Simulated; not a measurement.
Consider Ta₂N.

The calculation's input:

```
crystal:
  lattice:
    - [4.9715921024, 0.0, 0.0]
    - [0.0, 5.4294622173, 0.0]
    - [0.0, 0.0, 2.9890527781]
  atoms:
    - { symbol: Ta, position: [0.2364012528, 0.3329643526, 0.0] }
    - { symbol: Ta, position: [0.7635987472, 0.6670356474, 0.0] }
    - { symbol: Ta, position: [0.7364012528, 0.1670356474, 0.5] }
    - { symbol: Ta, position: [0.2635987472, 0.8329643526, 0.5] }
    - { symbol: "N", position: [0.0, 0.0, 0.0] }
    - { symbol: "N", position: [0.5, 0.5, 0.5] }
basis:
  ecutwfc: 420
kpoints:
  mp_grid: { grid: [8, 8, 12] }
hamiltonian:
  xc: pbe
scf:
  occupations: { method: gaussian, width: 0.1 }
output:
  forces: true
  stress: true
  eigenvalues: true
  write_density: true
  write_potential: true
  elf: true
  volumetric_format: npy
relax:
  adjacent_minimum: "off"
  f_tol: 0.01
  max_steps: 80
  cell: { stress_tol: 0.05 }
```

Run with:

```sh
dft run input.yaml --threads 1 --pin off --max-ram 2560MiB --backend cpu --events-out ev --progress --plain --runs-dir out
```

Below, planes, directions and counts refer to the conventional cell (a = 4.93 Å, b = 5.44 Å, c = 3.01 Å, α = 90.00°, β = 90.00°, γ = 90.00°).

The fields are those of the relaxed geometry.

Space group Pnnm; started from the marcasite_58 prototype, which need not be the ambient phase.

Theory: DFT PBE, scalar-relativistic, plane waves, PAW.

Question: What will maps of the valence pseudo-density and electron localisation function show?

Answer: Ta–N (2.17 Å): the density is about 0.59 e/Å³ at the midpoint; the ELF peaks at about 0.80 in the valence shell of N, 0.7 Å from its nucleus, and is about 0.20 at the midpoint; no localised pair shows between them.
Ta–Ta (2.95 Å): the density is about 0.3 e/Å³ at the midpoint; the ELF is about 0.40 at the midpoint.
Ta–Ta (3.13 Å): the density is about 0.22 e/Å³ at the midpoint; the ELF is about 0.15 at the midpoint; no shared electron pair shows on this line.

Question: Does the calculation give a band gap?

Answer: It has no gap at the Fermi level in this calculation; for some compounds with open d or f shells that is a failure of the functional, or of the magnetic order tried, and not a property.

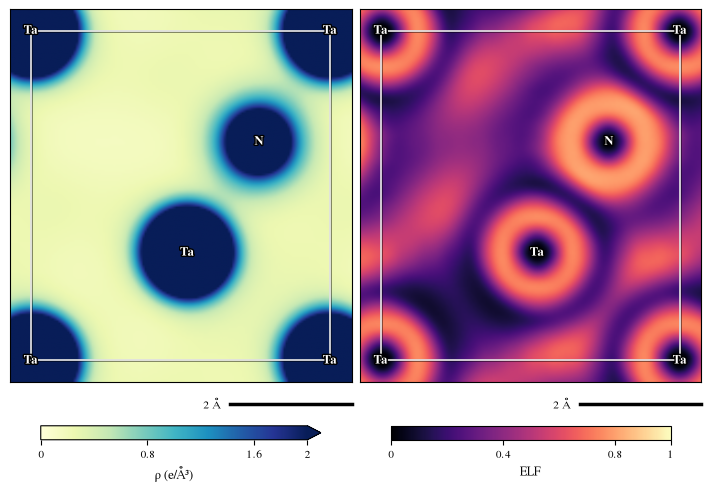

Computed valence pseudo-density and electron localisation function on the (001) plane of the conventional cell, in this order. 

The density is the valence pseudo-density of a PAW calculation; it isn't the true density close to the nuclei.

Cost: the PBE cell relaxation behind this (6 atoms in its input) took 95 s (wall time) on one thread of Intel Xeon 6975P-C (Granite Rapids), with a peak memory of 0.7 GiB. The host was shared with other jobs. The program was a development build.
